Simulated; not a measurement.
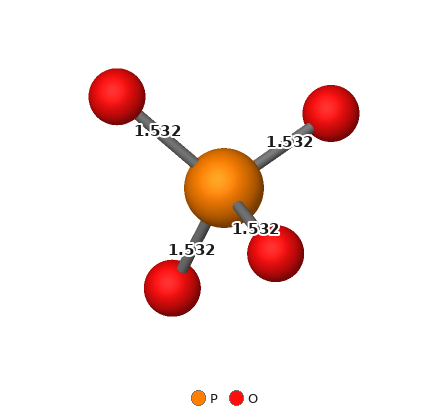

The surroundings of site P1 (at 0.250, 0.250, 0.750) in AlPO₄ in space group F-43m, with bond lengths in Å.

Source of the atomic positions: the geometry relaxed with the program, DFT PBE, scalar-relativistic, plane waves, PAW; the starting structure was generated, so it need not be a known form of this composition.

```
CELL_PARAMETERS angstrom
7.55273 0.00000 0.00000
0.00000 7.55273 0.00000
0.00000 0.00000 7.55273
ATOMIC_POSITIONS crystal
Al 0.00000 0.00000 0.00000
P 0.25000 0.25000 0.75000
O 0.13290 0.36710 0.63290
O 0.36710 0.36710 0.86710
O 0.36710 0.13290 0.63290
O 0.13290 0.13290 0.86710
Al 0.00000 0.50000 0.50000
P 0.25000 0.75000 0.25000
O 0.13290 0.86710 0.13290
O 0.36710 0.86710 0.36710
O 0.36710 0.63290 0.13290
O 0.13290 0.63290 0.36710
Al 0.50000 0.00000 0.50000
P 0.75000 0.25000 0.25000
O 0.63290 0.36710 0.13290
O 0.86710 0.36710 0.36710
O 0.86710 0.13290 0.13290
O 0.63290 0.13290 0.36710
Al 0.50000 0.50000 0.00000
P 0.75000 0.75000 0.75000
O 0.63290 0.86710 0.63290
O 0.86710 0.86710 0.86710
O 0.86710 0.63290 0.63290
O 0.63290 0.63290 0.86710
```

Bond valence s = exp((R0 − d)/b), R0 fitted to published crystal structures with b = 0.37 Å; R0 in Å: P5+–O 1.614.

Calculate the bond-valence sum of P1 from the bonds drawn.

4 × 1.248 = 4.99 v.u., against a formal valence of 5: a close match.

Further R0 (Å): Al3+–O 1.637.

And over the whole structure?

| site | x, y, z | formal valence | bond-valence sum | difference |
| --- | --- | --- | --- | --- |
| Al1 | 0.000, 0.000, 0.000 | +3 | 3.06 | 0.06 |
| P1 | 0.250, 0.250, 0.750 | +5 | 5.01 | 0.01 |
| O1 | 0.133, 0.367, 0.633 | −2 | 2.02 | 0.02 |

These sums include all anions within 5 Å. The global instability index (root mean square of the differences over all atoms) is 0.03 v.u.: little strain. Cells relaxed with PBE tend to have slightly long bonds, which would lower such sums; a cell held at other lengths needn't follow.

The PBE cell relaxation behind this (6 atoms in its input) took 15 s on one thread of Arm Neoverse V1, with a peak memory of 0.33 GiB. The command was `dft run input.yaml --threads 1 --pin off --max-ram 2048MiB --backend cpu --events-out ev --progress --plain --runs-dir out`. The host was shared with other jobs. The program was a development build.
